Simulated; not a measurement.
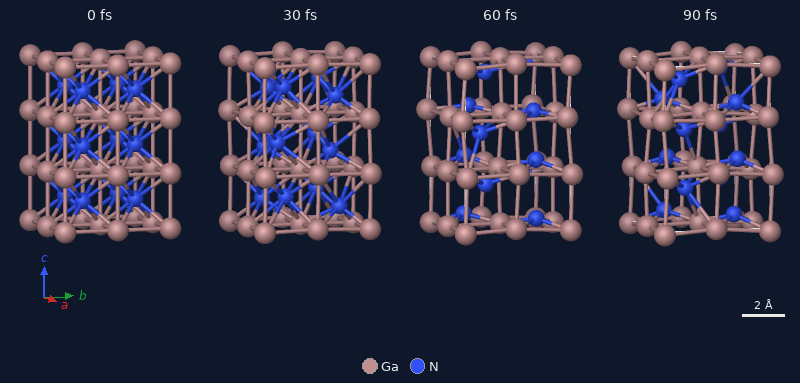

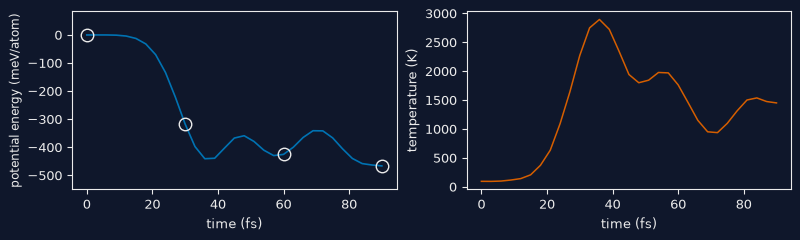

Molecular dynamics of a 24-atom cell of GaN (built on the CsCl type), 90 fs long. Frames and the history of the run. The picture is a ball-and-stick view of the simulation cell, seen slightly off an axis. Bonds to atoms that aren't drawn are left out.

All numbers below come from DFT, PBEsol, plane waves, PAW. Set-up: plane-wave cutoff 420 eV; k-point mesh 2 × 2 × 2; Fermi-Dirac smearing 0.02 eV; Langevin thermostat (NVT); set temperature 100 K; time step 3 fs.

What do the frames and curves show?

The mean temperature in the second half is 1512 K (standard deviation 341 K). That is above the set 100 K, because the structure releases potential energy faster than the thermostat removes it. The potential energy in the second half lies on average 401 meV per atom below the first frame. Root-mean-square distances from the starting positions over the second half, with the common drift of all atoms taken out: N 0.87 Å, Ga 0.12 Å. The potential energy sinks well below that of the force-free first frame, so the starting arrangement isn't stable at these settings: the atoms shift into a lower-energy one. With so coarse a k-point mesh for this cell that can be an artefact of the sampling.

Limits of the set-up: the k-point mesh may be coarse for a cell with partly filled bands.

Cost: the PBEsol dynamics run behind this (24 atoms in its input) took 4.1 min of wall time on 4 threads of Arm Neoverse N1, with a peak memory of 1.1 GiB. The command was `dft run input.yaml --threads 4 --pin off --max-ram 3686MiB --backend cpu --events-out ev --progress --plain --runs-dir out`. The host was shared with other jobs. The program was a development build.
